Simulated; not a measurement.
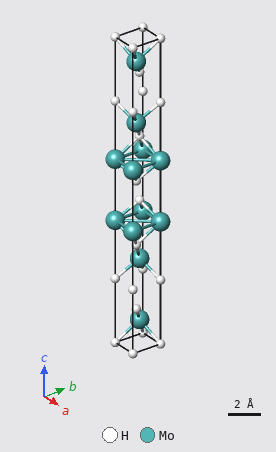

Crystalline Mo₂H₃ (built on the tetradymite_166 type) (coarse preliminary run), before the relaxation. The picture is a ball-and-stick view of the conventional cell (3 times the calculation's cell), seen slightly off an axis. Lengths and directions refer to the drawn axes.

Case: tetradymite type (R-3m, No. 166).

Method: DFT PBE, scalar-relativistic, plane waves, PAW.

Input
```yaml
crystal:
  lattice:
    - [1.4439053117, 0.8336391204, 6.6932335488]
    - [-1.4439053117, 0.8336391204, 6.6932335488]
    - [0.0, -1.6672782408, 6.6932335488]
  atoms:
    - { symbol: H, position: [0.0, 0.0, 0.0] }
    - { symbol: H, position: [0.2095, 0.2095, 0.2095] }
    - { symbol: H, position: [0.7905, 0.7905, 0.7905] }
    - { symbol: Mo, position: [0.4, 0.4, 0.4] }
    - { symbol: Mo, position: [0.6, 0.6, 0.6] }
basis:
  ecutwfc: 420
kpoints:
  mp_grid: { grid: [6, 6, 6] }
hamiltonian:
  xc: pbe
scf:
  occupations: { method: gaussian, width: 0.1 }
  lower_state_search: "off"
output:
  forces: true
  stress: true
  eigenvalues: true
relax:
  adjacent_minimum: "off"
  f_tol: 0.04
  max_steps: 70
  cell: { stress_tol: 0.4 }
```

Command:
```bash
dft run input.yaml --threads 1 --pin off --max-ram 2560MiB --backend cpu --events-out ev --progress --plain --runs-dir out
```

Q: What does the optimiser find from here?

A: The largest moves relative to the cell, 0.40 Å, are those of H2 and H3. H2 goes along +c. By element the largest moves are H 0.40 Å, Mo 0.25 Å. The volume changes by +2.2 %, with a = b 2.888 → 2.898 Å (+0.4 %), c 20.080 → 20.367 Å (+1.4 %). Near-neighbour distances that change, for instance: Mo4–Mo5 3.154 → 2.778 Å, H1–Mo4 2.138 → 2.007 Å, H2–Mo5 2.024 → 1.955 Å, Mo4–Mo4 2.888 → 2.898 Å. Bond angles that change, for instance: Mo4–H1–Mo5 95.0° → 87.6°, Mo4–H1–Mo4 85.0° → 92.4°, Mo4–H3–Mo4 91.0° → 95.7°. The space group stays R-3m (No. 166). After 6 accepted moves (7 points after the start) the energy has fallen by 172 meV per atom. Largest force component: 1.7 eV/Å at the start, 0.016 eV/Å at the end. The pressure goes from −15.88 to 0.17 GPa. The SCF was repeated once at an unchanged geometry on a basis and grid sized afresh for the cell, which shifted the energy by 0.2 meV per atom at most. Cost: 15 s on 1 thread of Intel(R) Xeon(R) Platinum 8488C (Sapphire Rapids), on a shared host, peak memory 0.37 GiB.

History of the run:

```csv
step,"E − E(0), meV/atom","largest force component, eV/Å","pressure, GPa","volume, Å³/atom",note
0,0.00,1.6901,-15.88,9.668,
1,-128.12,0.9405,9.24,8.757,
2,-168.35,0.2594,-2.07,9.517,
3,-170.07,0.2235,-1.24,9.494,
4,-170.96,0.0521,1.31,9.562,
5,-171.38,0.0094,0.49,9.667,
6,-171.51,0.0164,0.14,9.878,
7,-171.74,0.0163,0.17,9.878,"same geometry, new basis"
```

The structure at the end:

```
H Mo
1.0
     1.44919    0.83669    6.78913
    -1.44919    0.83669    6.78913
     0.00000   -1.67338    6.78913
H Mo
3 2
Direct
  0.00000 0.00000 0.00000
  0.22925 0.22925 0.22925
  0.77075 0.77075 0.77075
  0.38776 0.38776 0.38776
  0.61224 0.61224 0.61224
```

After the run, drawn alike:

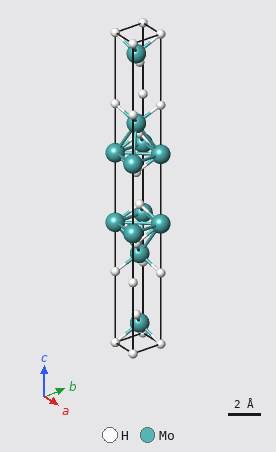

Limits of the set-up: without a dispersion correction the spacing of layers or molecules that only dispersion holds together is unreliable.
